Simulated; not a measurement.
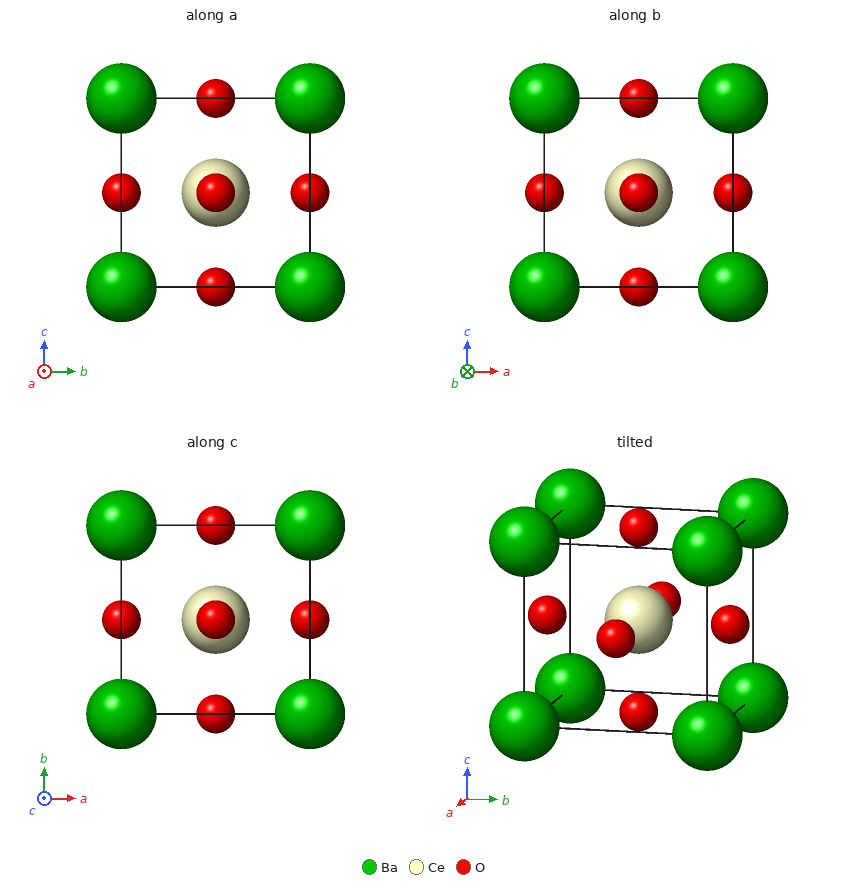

Spheres-only drawing of the structure, looking along the a axis, along the b axis, along the c axis and slightly off an axis. The conventional unit cell is drawn as a box.

Lattice parameters: a = 4.5276 Å, b = 4.5276 Å, c = 4.5276 Å, α = 90.000°, β = 90.000°, γ = 90.000°.

**Convert the drawing into a CIF with its space group and independent sites.**

```cif
data_structure
_symmetry_space_group_name_H-M 'P m -3 m'
_symmetry_Int_Tables_number 221
_cell_length_a 4.5276
_cell_length_b 4.5276
_cell_length_c 4.5276
_cell_angle_alpha 90.000
_cell_angle_beta 90.000
_cell_angle_gamma 90.000
_cell_volume 92.81
loop_
_atom_site_label
_atom_site_type_symbol
_atom_site_symmetry_multiplicity
_atom_site_Wyckoff_symbol
_atom_site_fract_x
_atom_site_fract_y
_atom_site_fract_z
_atom_site_occupancy
Ba1 Ba 1 a 0.0000 0.0000 0.0000 1
Ce1 Ce 1 b 0.5000 0.5000 0.5000 1
O1 O 3 c 0.0000 0.5000 0.5000 1
```

Provenance: a structure type known for this compound. The cell was then strained or its atoms displaced on purpose. It went into a calculation with the program.

At this level of theory the cell isn't at rest (stretched, at -4 GPa), so its distances can differ from those at equilibrium, the more so the softer the solid.

Run time: a run of the PBE single point behind this (5 atoms in its input) took 2.6 s (wall time) on 4 threads of AMD EPYC (Zen 3), with a peak memory of 0.47 GiB. Launch command: `dft run input.yaml --threads 4 --pin off --max-ram 8192MiB --backend cpu --events-out ev --progress --plain --runs-dir out`. The host was shared, and the program was a development build.
